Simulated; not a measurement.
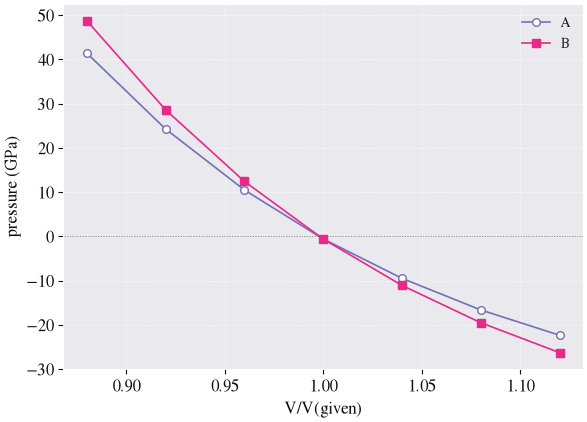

The picture above shows the pressure against V/V(given), with one curve for each functional, for Re (space group Pm-3m). The labels are replaced by letters. In alphabetical order the cases are: LDA; RPBE.

Calculation: plane-wave DFT, scalar-relativistic PAW made under PBE with cores redone for the functional, no dispersion; the given relaxed cell is scaled uniformly, energy at zero smearing counts from the unscaled cell, pressure at the given Fermi-Dirac smearing is positive in compression. All runs: no spin polarisation.

wave cutoff 420 eV; smearing width 0.1 eV; k mesh 14×14×14.

Q: Which letter stands for which functional?

A: A: RPBE; B: LDA.

Timing: 14 timed runs behind this took 0.88 to 1.7 s of wall time each (median 0.93 s), on 2 threads of Arm Neoverse V1. The hosts were shared, so the times are rough. The program was a development build.
